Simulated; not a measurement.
System: LaBi.

Calculation: relaxed lattice of one prototype by several density functionals, zero stress, symmetry kept, spin-unpolarised plane waves. All runs: no spin-orbit coupling.

```json
{"setting": "prototype", "value": "zincblende"}
{"setting": "atoms in cell", "value": "2"}
{"setting": "periodic directions", "value": "3"}
```

Predict the volume per atom by functional. The cases: PBE; HSE06; LDA; r2SCAN; PBEsol.

The least value, 47.217 Å³, is that of LDA, and the largest, 50.818 Å³, that of PBE.

```tsv
functional	volume per atom (Å³)	lattice constant a (Å)
PBE	50.818	7.408
HSE06	50.166	7.376
LDA	47.217	7.229
r2SCAN	50.408	7.388
PBEsol	48.591	7.298
```

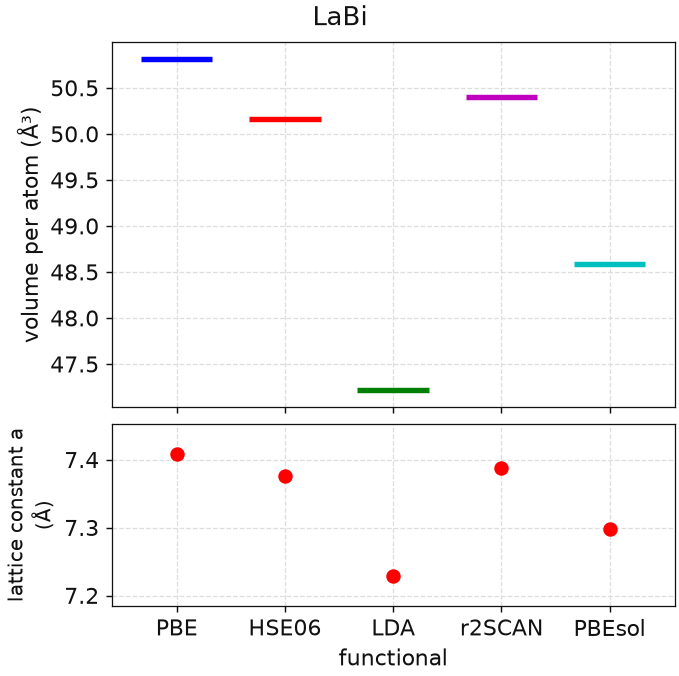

Run times: 5 timed runs behind this (inputs of 2 atoms) took 6.2 to 76 s of wall time each (median 13 s), on 2 threads of Arm Neoverse V1. The hosts were shared, and the program was a development build.
